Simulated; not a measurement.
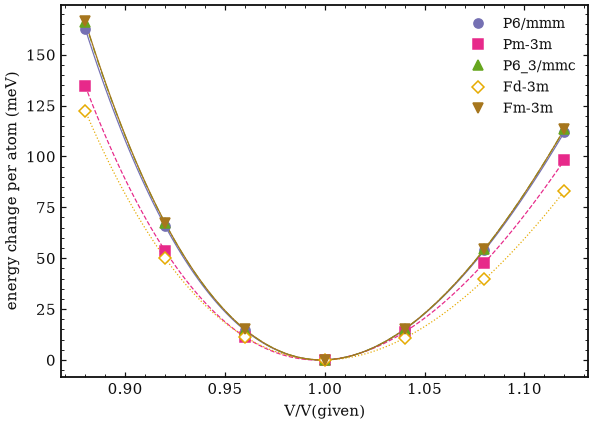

Plotted: energy change per atom against V/V(given), with one curve for each structure, for Mn. Each energy curve has its own zero, so the curves don't rank the structures.

Computed with an electronic-structure code: plane-wave DFT, scalar-relativistic PAW made under PBE with cores redone for the functional, no dispersion; the given relaxed cell is scaled uniformly, energy at zero smearing counts from the unscaled cell, pressure at the given Fermi-Dirac smearing is positive in compression. Level: PBE, no spin polarisation.

- wave cutoff: 420 eV
- smearing width: 0.1 eV

Settings that differ: P6/mmm: k mesh 12×12×17; Pm-3m: k mesh 22×22×22; P6_3/mmc: k mesh 24×24×13; Fd-3m: k mesh 18×18×18; Fm-3m: k mesh 25×25×25; V(given) differs: P6/mmm 10.79 Å³/atom, Pm-3m 11.92 Å³/atom, P6_3/mmc 10.72 Å³/atom, Fd-3m 15.18 Å³/atom, Fm-3m 10.75 Å³/atom.

Keep in mind: held non-magnetic: a magnetic state may lie lower.

Time and hardware: 35 timed runs behind this (PBE equation of state) needed 4.5 to 15 s of wall time each (median 8.3 s), on one thread (processor not recorded). The program was a development build.
